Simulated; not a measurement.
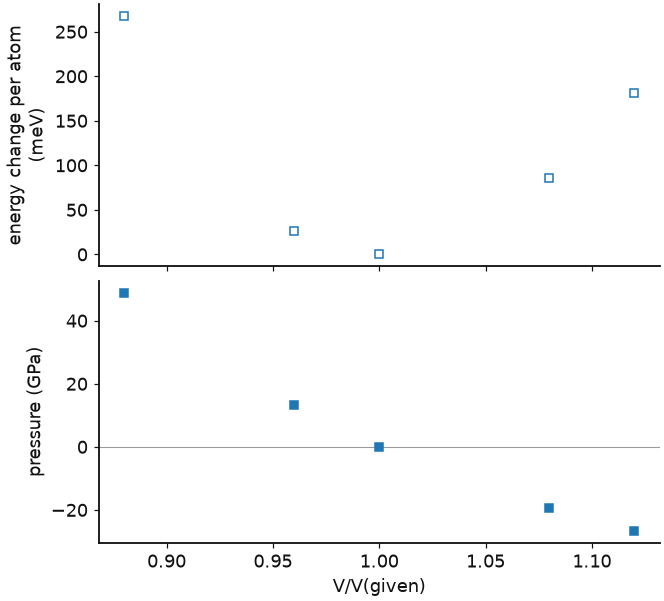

The plot gives the computed energy change per atom and pressure against V/V(given) for W, space group P6_3/mmc (No. 194).

Cell as given: a = 2.765 Å, b = 2.765 Å, c = 9.831 Å, α = 90.00°, β = 90.00°, γ = 120.00°; 4 atoms.

Computed with an electronic-structure code: plane-wave DFT, scalar-relativistic PAW made under PBE with cores redone for the functional, no dispersion; the given relaxed cell is scaled uniformly, energy at zero smearing counts from the unscaled cell, pressure at the given Fermi-Dirac smearing is positive in compression. Level: r2SCAN, no spin polarisation.

wave cutoff 500 eV; smearing width 0.1 eV; k mesh 15×15×4.

V(given) is 16.27 Å³/atom.

The points at V/V(given) 0.92 and 1.04 are left out of the plot. What values does the calculation give there?

```
V/V(given)  energy change per atom (meV)  pressure (GPa)
      0.92                           110           29.27
      1.04                            23          -10.76
```

Timing: 7 timed runs behind this (r2SCAN equation of state; inputs of 4 atoms) took 21 to 33 s of wall time each (median 28 s), on one thread of Intel Xeon Platinum 8259CL (Skylake/Cascade Lake). The hosts were shared with other jobs. The program was a development build.
